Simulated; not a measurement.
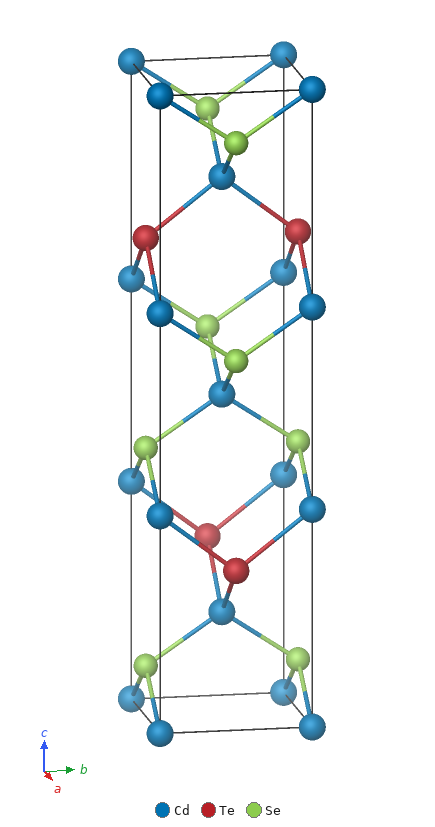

Ball-and-stick representation of a periodic structure, projected slightly off an axis. The wireframe shows the conventional unit cell. Cell: a = 4.49 Å, b = 4.49 Å, c = 18.96 Å, α = 90.00°, β = 90.00°, γ = 90.00°.

It goes back to a structure type filled with these elements by a generator (whether the compound takes this form wasn't checked). Earlier steps of the study, as a rule a relaxation of our own, may have changed the cell and positions, so they can lie some per cent off the listed ones. It was run through an electronic-structure code as a DFT input.

What structure is drawn here?

The structure is one of Cd$_{3}$TeSe$_{2}$. It takes space group I-4m2 (No. 119) on a body-centred tetragonal lattice. Atoms per cell: 12 (6 Cd, 2 Te, 4 Se). Each Te has four Cd in a tetrahedral arrangement at about 2.8 Å. Se is coordinated by four Cd in a tetrahedral arrangement at about 2.7 Å. Cd takes two kinds of site: 4e with two Te and two Se in a tetrahedral arrangement (about 2.8 Å to Te, 2.7 Å to Se); 2a with four Se in a tetrahedral arrangement at about 2.7 Å. The bonds build a three-dimensional framework.

Method: DFT LDA, scalar-relativistic, plane waves, PAW; plane waves to 420 eV, k-points about 0.17 Å⁻¹ apart, Gaussian smearing of 0.02 eV, no spin polarisation.

Is the electronic structure metallic or gapped?

A semiconductor at this level, with a gap of 0.13 eV, direct.

What net charge does each kind of atom have (Bader)?

Cd +0.55 to +0.65 e; Te -0.44 e; Se -0.65 e.

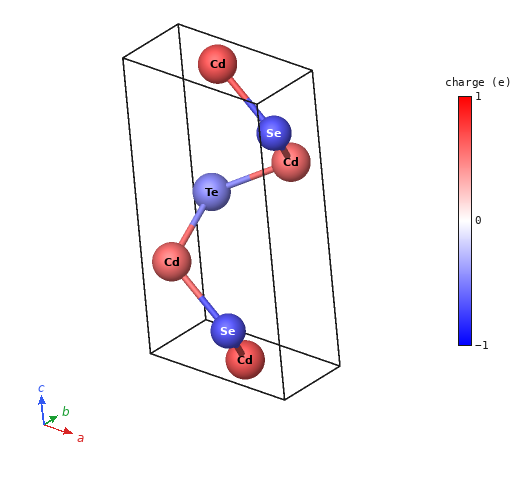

The atoms coloured by those charges. The run's cell of 6 atoms is drawn in a reduced setting, so axes and origin can differ from the first picture.

Does this geometry sit at a stationary point of the energy?

No. The largest force is 0.02 eV/Å. The pressure is -4.0 GPa, so the cell would contract.

The LDA single point behind this (6 atoms in its input) needed 2.4 min (wall time) on 4 threads of Intel Xeon 6975P-C (Granite Rapids), with a peak memory of 3.5 GiB. Launch command: `dft run input.yaml --threads 4 --pin off --max-ram 8192MiB --backend cpu --events-out ev --progress --plain --runs-dir out`. The host was shared, so the time is rough. The program was a development build.
